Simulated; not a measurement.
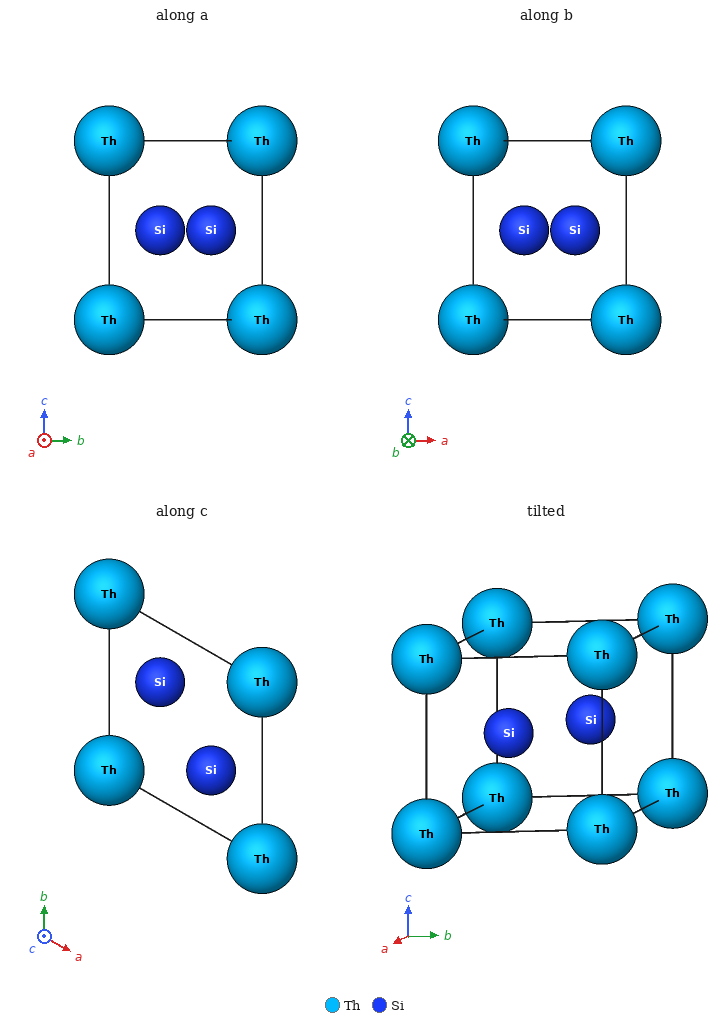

A spheres-only picture of a crystal structure, seen along the a axis, along the b axis, along the c axis and slightly off an axis. The conventional unit cell is outlined; an atom on or near a face, edge or corner is repeated at each equivalent position.

Lattice parameters: a = 4.1053 Å, b = 4.1053 Å, c = 4.1640 Å, α = 90.000°, β = 90.000°, γ = 120.000°.

### Write down what is shown as a CIF in P1 with every atom of the cell.

```cif
data_structure
_symmetry_space_group_name_H-M 'P 1'
_symmetry_Int_Tables_number 1
_cell_length_a 4.1053
_cell_length_b 4.1053
_cell_length_c 4.1640
_cell_angle_alpha 90.000
_cell_angle_beta 90.000
_cell_angle_gamma 120.000
_cell_volume 60.78
loop_
_atom_site_label
_atom_site_type_symbol
_atom_site_fract_x
_atom_site_fract_y
_atom_site_fract_z
_atom_site_occupancy
Th1 Th 0.0000 0.0000 0.0000 1
Si1 Si 0.3333 0.6667 0.5000 1
Si2 Si 0.6667 0.3333 0.5000 1
```

Provenance: a structure type known for this compound. Earlier steps of the study may have refined or changed the cell and positions. It was the input of a calculation with the program.

The HSE06 single point behind this (3 atoms in its input) took 1.8 min on 4 threads of AMD EPYC 9R45 (Zen 5), with a peak memory of 2.1 GiB. The command was `dft run input.yaml --threads 4 --pin off --max-ram 8192MiB --backend cpu --events-out ev --progress --plain --runs-dir out`. The host was shared with other jobs. The program was a development build.
